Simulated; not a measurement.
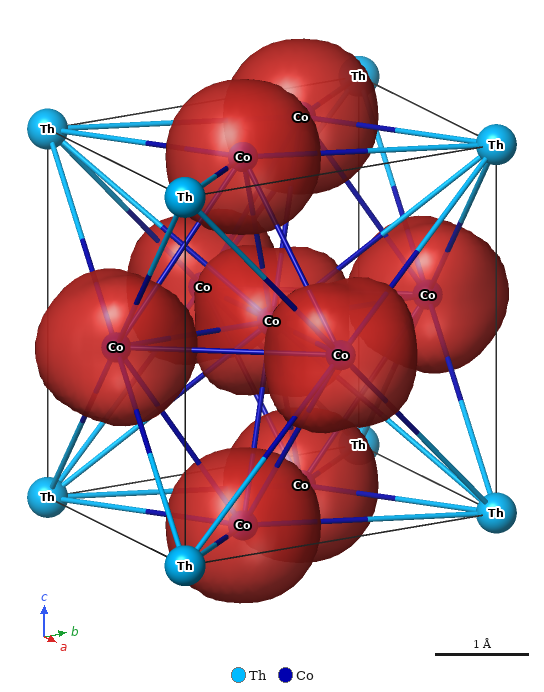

Figure. ThCo$_{5}$. Isosurface of the spin density (up minus down) at +0.08 e/Å³ (red), seen slightly off an axis. Sticks mark near contacts.

Space group P6/mmm; started from the CaCu5 prototype; spin-polarised.

These are results of DFT r2SCAN, scalar-relativistic, plane waves, PAW, not measurements.

Core electrons are frozen (PAW), and the valence fields are smoothed inside the atomic spheres.

**Which atoms carry the moments, and with what signs?**

The spin density sits on Co: +1.8 μB (×3) and +1.6 μB (×2) in one cell of 6 atoms, with smaller moments on other sites: Th (up to −0.31 μB): parallel moments on the main sites in this solution. The cell of the calculation (6 atoms) carries 7.0 μB of net spin moment.

Timing: a run of the r2SCAN single point behind this (6 atoms in its input) needed 49 s of wall time on 4 threads of Arm Neoverse V2. The host was shared, and the program was a development build.
